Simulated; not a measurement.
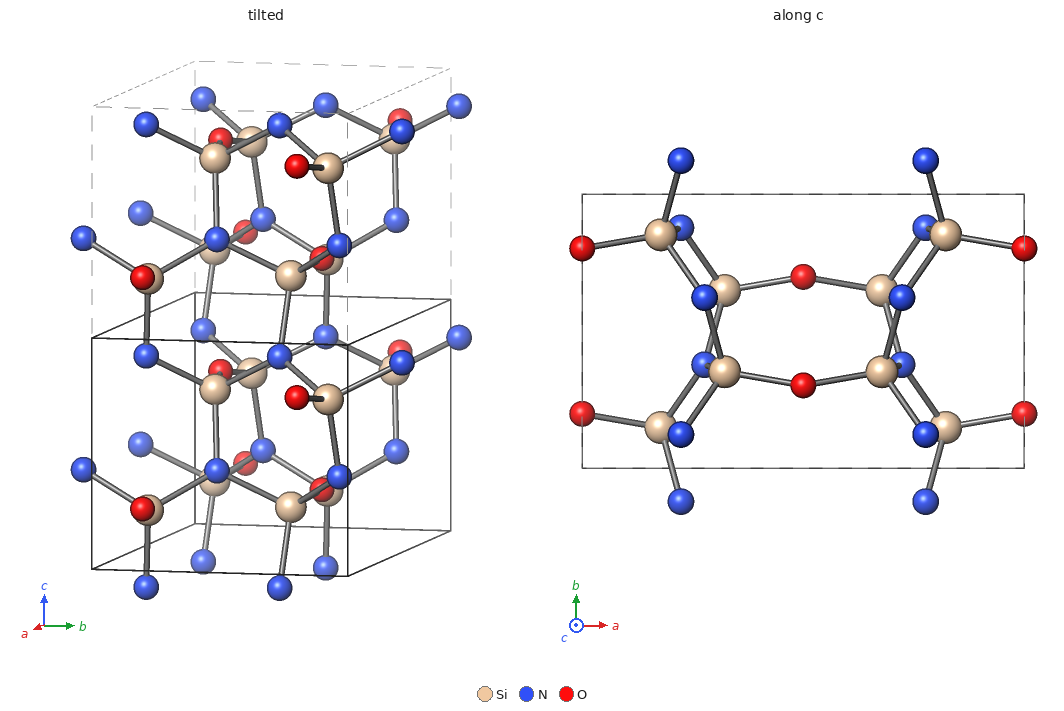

Drawn in the ball-and-stick manner and seen slightly off an axis and along the c axis. The drawing covers 1×1×2 cells, and the solid lines enclose one conventional unit cell. Some atoms of the next cells are drawn as well.

In words:

Its composition is Si2N2O. It belongs to space group Cmc2_1 (No. 36) and has a base-centred orthorhombic lattice. Content of the cell: 8 Si, 8 N, 4 O (Z = 4). Each Si has three N and one O in a distorted tetrahedral arrangement. Each N has three Si in a trigonal planar arrangement. About every O there are two Si in a bent arrangement. The bonds build a three-dimensional framework.

The structure comes from a structure as deposited in the Crystallography Open Database. The cell was then strained or its atoms displaced on purpose. The atoms were relaxed in a fixed cell with the program, DFT, PBE, plane-wave PAW, scalar-relativistic, frozen cores.

The run behind this (10 atoms in its input) took 19 s of wall time on 4 threads of Intel Xeon 6975P-C (Granite Rapids), with a peak memory of 0.58 GiB. The host was shared, and the program was a development build.
